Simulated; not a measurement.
**BPd₂: density, localisation and related maps**

The calculation's input:

```
crystal:
  lattice:
    - [0.0, 2.6779360966, 2.6779360966]
    - [2.6779360966, 0.0, 2.6779360966]
    - [2.6779360966, 2.6779360966, 0.0]
  atoms:
    - { symbol: B, position: [0.0, 0.0, 0.0] }
    - { symbol: Pd, position: [0.25, 0.25, 0.25] }
    - { symbol: Pd, position: [0.75, 0.75, 0.75] }
basis:
  ecutwfc: 420
kpoints:
  mp_grid: { grid: [16, 16, 16] }
hamiltonian:
  xc: pbe
scf:
  occupations: { method: gaussian, width: 0.1 }
output:
  forces: true
  stress: true
  eigenvalues: true
  write_density: true
  write_potential: true
  elf: true
  volumetric_format: npy
relax:
  adjacent_minimum: "off"
  f_tol: 0.01
  max_steps: 80
  cell: { stress_tol: 0.05 }
```

Command:

```sh
dft run input.yaml --threads 1 --pin off --max-ram 2560MiB --backend cpu --events-out ev --progress --plain --runs-dir out
```

Below, planes, directions and counts refer to the conventional cell (a = 5.36 Å, b = 5.36 Å, c = 5.36 Å, α = 90.00°, β = 90.00°, γ = 90.00°).

The fields are those of the relaxed geometry.

Space group Fm-3m; started from the fluorite_225 prototype, which need not be the ambient phase; computed without spin polarisation.

Computed with DFT PBE, scalar-relativistic, plane waves, PAW.

In a PAW calculation such maps are meaningful between the atoms, not at the nuclei.

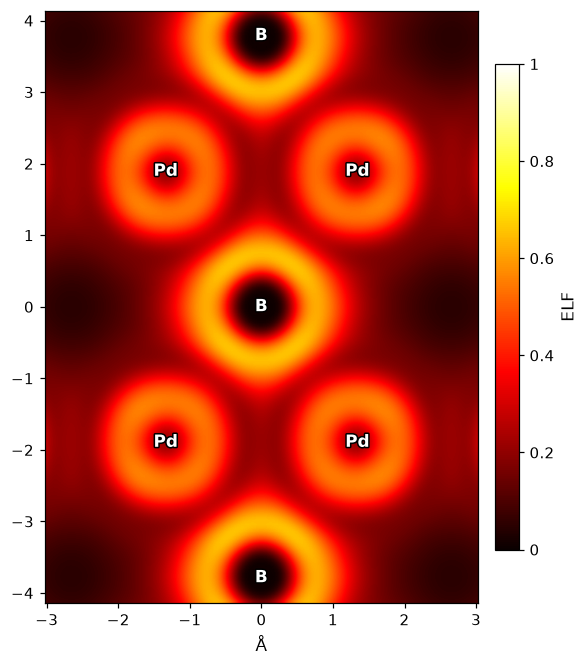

Figure 1. Electron localisation function on the (101) plane of the conventional cell.

What does the map show?

The plane passes through B and Pd nuclei.
B–Pd (2.32 Å): the ELF peaks at about 0.65 in the valence shell of B, 0.7 Å from its nucleus, and drops to about 0.30 between the two atoms.
The features right at Pd lie inside the PAW spheres, where the map follows smoothed inner orbitals and isn't to be read closely.

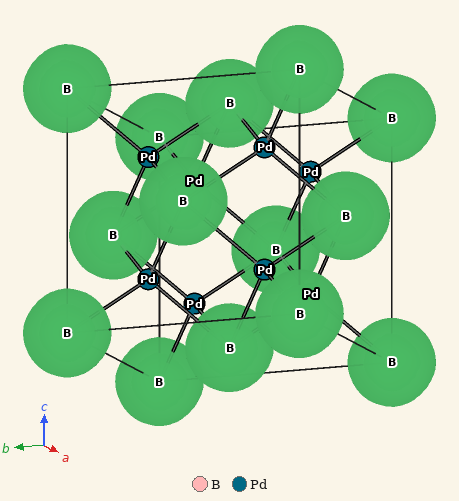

Figure 2. Isosurface of the ELF at 0.55 (green), seen at an oblique angle. Only the valence region is drawn (cores and ρ < 0.01 e/Å³ removed). Sticks mark near contacts.

Identify the bonds, lone pairs and shells in this picture.

At this value the surface marks out four regions wrapped around B (the valence shell of each), counted in one cell of 12 atoms. Any copies at cell faces, edges or corners count once.

Does the calculation give a band gap?

It has no gap at the Fermi level in this calculation.

A run of the PBE cell relaxation behind this (3 atoms in its input) took 22 s of wall time on one thread of Arm Neoverse V1, with a peak memory of 0.39 GiB. The host was shared with other jobs. The program was a development build.
